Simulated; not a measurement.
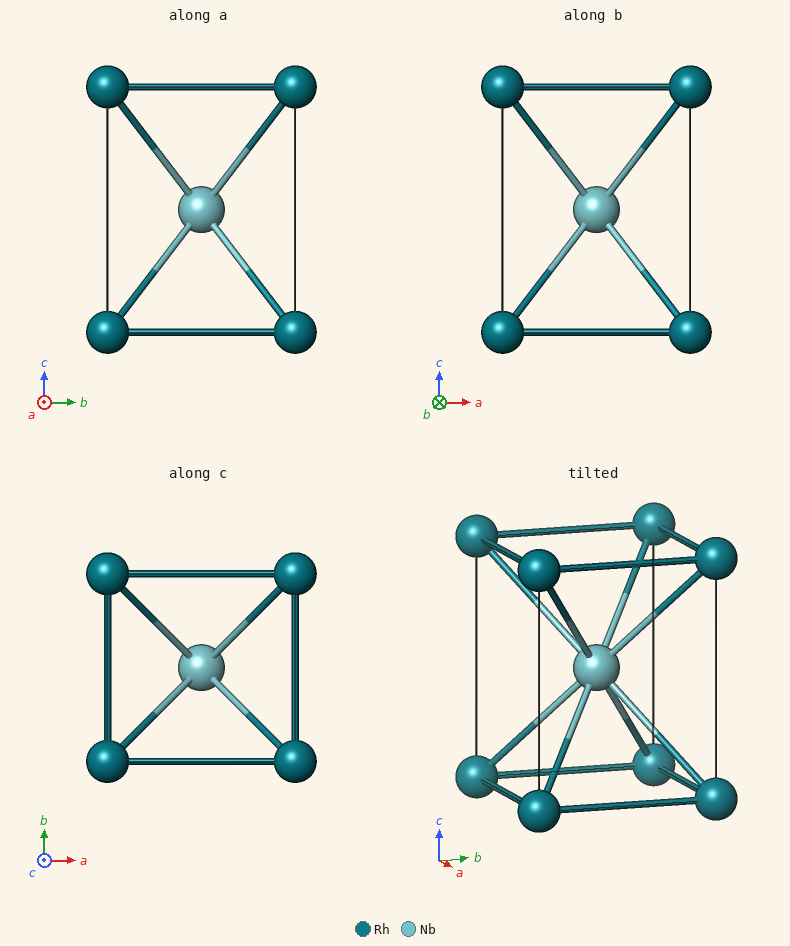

A ball-and-stick rendering, viewed along the a axis, along the b axis, along the c axis and slightly off an axis. The conventional unit cell is outlined; an atom on or near a face, edge or corner is repeated at each equivalent position.

Lattice parameters: a = 2.8673 Å, b = 2.8673 Å, c = 3.7497 Å, α = 90.000°, β = 90.000°, γ = 90.000°.

Q: Convert the drawing into a CIF with its space group and independent sites.

A:
```cif
data_structure
_symmetry_space_group_name_H-M 'P 4/m m m'
_symmetry_Int_Tables_number 123
_cell_length_a 2.8673
_cell_length_b 2.8673
_cell_length_c 3.7497
_cell_angle_alpha 90.000
_cell_angle_beta 90.000
_cell_angle_gamma 90.000
_cell_volume 30.83
loop_
_atom_site_label
_atom_site_type_symbol
_atom_site_symmetry_multiplicity
_atom_site_Wyckoff_symbol
_atom_site_fract_x
_atom_site_fract_y
_atom_site_fract_z
_atom_site_occupancy
Rh1 Rh 1 a 0.0000 0.0000 0.0000 1
Nb1 Nb 1 d 0.5000 0.5000 0.5000 1
```

The model was built from a generated cell, made by putting these elements into a known structure type (the compound may or may not exist in this form). The atoms were relaxed in a fixed cell with the program, DFT, PAW plane waves, PBE.

At this level of theory the cell isn't at rest (compressed, at 8 GPa), so its distances can differ from those at equilibrium, the more so the softer the solid.

Run time: the run behind this (2 atoms in its input) took 5.9 s of wall time on 2 threads of Arm Neoverse V2, with a peak memory of 0.36 GiB. Launch command: `dft run input.yaml --threads 2 --pin off --max-ram 2560MiB --backend cpu --events-out ev --progress --plain --runs-dir out`. The host was shared, so the time is rough. The program was a development build.
